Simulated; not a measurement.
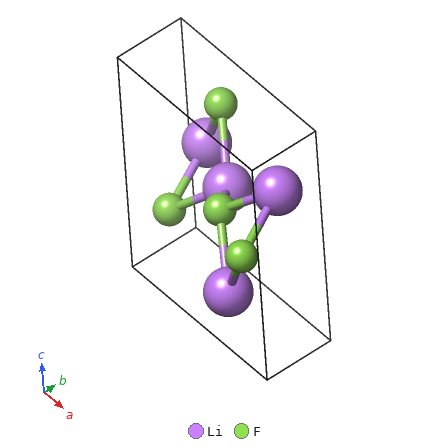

System: LiF, space group I4cm (No. 108) (cell built by us, not taken from a database). The picture shows the cell.

The given structure:
```
CELL_PARAMETERS angstrom
-3.09188 3.09188 2.43418
3.09188 -3.09188 2.43418
3.09188 3.09188 -2.43418
ATOMIC_POSITIONS crystal
Li 0.45219 0.65966 0.50000
Li 0.15966 0.95219 0.50000
Li 0.95219 0.45219 0.79254
Li 0.65966 0.15966 0.20746
F 0.34706 0.84706 0.80597
F 0.04109 0.54109 0.19403
F 0.84706 0.04109 0.50000
F 0.54109 0.34706 0.50000
```

Method: proper piezoelectric stress tensor of an insulator from Berry phases at small strains, Voigt columns xx yy zz yz xz xy, Cartesian axes of the cell vectors; plane waves with PAW datasets, Γ-centred k mesh. Level: PBE, no spin polarisation.

- wave cutoff: 420 eV
- k mesh: 6×6×6
- occupations: fixed
- pressure: 0 GPa
- ions: relaxed
- strain amplitude: 0.002

Predict the piezoelectric tensor e in Voigt notation.

The largest component is e33 = 0.818 C/m². Five components exceed 1 % of the largest: e15 = −0.164, e24 = −0.164, e31 = −0.293, e32 = −0.293, e33 = 0.818 C/m².

|  | xx | yy | zz | yz | xz | xy |
| --- | --- | --- | --- | --- | --- | --- |
| x | 0.000 | 0.000 | 0.000 | 0.000 | −0.164 | 0.000 |
| y | 0.000 | 0.000 | 0.000 | −0.164 | 0.000 | 0.000 |
| z | −0.293 | −0.293 | 0.818 | 0.000 | 0.000 | 0.000 |

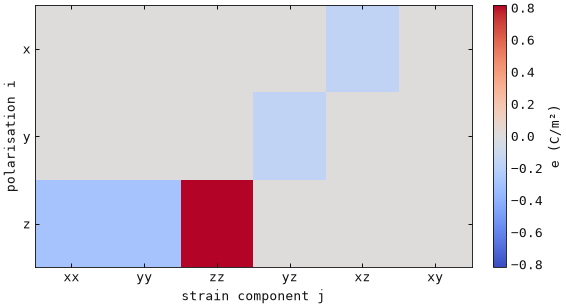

The PBE elastic-constant run behind this (8 atoms in its input) needed 11 min (wall time) on one thread of Arm Neoverse V1, with a peak memory of 0.46 GiB. Command: `dft run input.yaml --threads 1 --pin off --max-ram 2560MiB --backend cpu --events-out ev --progress --plain --runs-dir out`. The host was shared, and the program was a development build.
